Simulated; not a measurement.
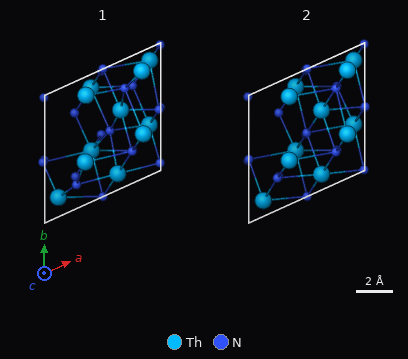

Two geometries of a defect cell of composition Th$_{11}$N$_{15}$, drawn at one scale. One is the start of a relaxation, the other its converged end. Style: ball-and-stick. Shown: the cell of the calculation, reduced to other axes (origin shifted), along the c axis. Lengths and directions refer to the drawn axes.

Computed with an electronic-structure code, DFT PBEsol, scalar-relativistic, plane waves, PAW. (plane-wave cutoff 420 eV; k-point mesh 2 × 2 × 2; occupations gaussian; smearing width 0.02 eV; collinear spin; atoms relaxed in a fixed cell; force threshold 0.03 eV/Å; at most 40 steps)

Which of the two is the end point?

Answer. Structure 1 is the relaxed one. Atoms near the defect were shaken at random by about 0.04 Å in each direction, so part of the fall in energy undoes that. Over 5 geometry steps the energy falls by 3.328 eV per cell of the calculation. The largest force component goes from 2.5 to 0.028 eV/Å. The largest moves, 0.43 Å, are those of N atoms. By element the largest moves are N 0.43 Å, Th 0.19 Å. The lattice vectors keep their values. Near-neighbour distances that change, for instance: N–Th 2.904 → 2.457 Å, N–Th 2.867 → 2.457 Å, N–Th 2.890 → 2.511 Å, N–Th 2.857 → 2.510 Å. Bond angles that change, for instance: N–Th–N 80.4° → 102.3°, N–Th–N 81.2° → 102.2°, N–Th–N 100.6° → 81.1°. The program noted that the starting moments weren't kept.

Limits of the set-up: the k-point mesh may be coarse for a cell with partly filled bands; the periodic images lie only 7.7 Å apart, so the values are limited by the cell's size.

The PBEsol relaxation behind this (26 atoms in its input) took 2 min on 8 threads of Intel Xeon Platinum 8259CL (Skylake/Cascade Lake). Launch command: `dft run input.yaml --threads 8 --pin off --max-ram 14336MiB --backend cpu --events-out ev --progress --plain --runs-dir out`. The host was shared, so the time is rough. The program was a development build.
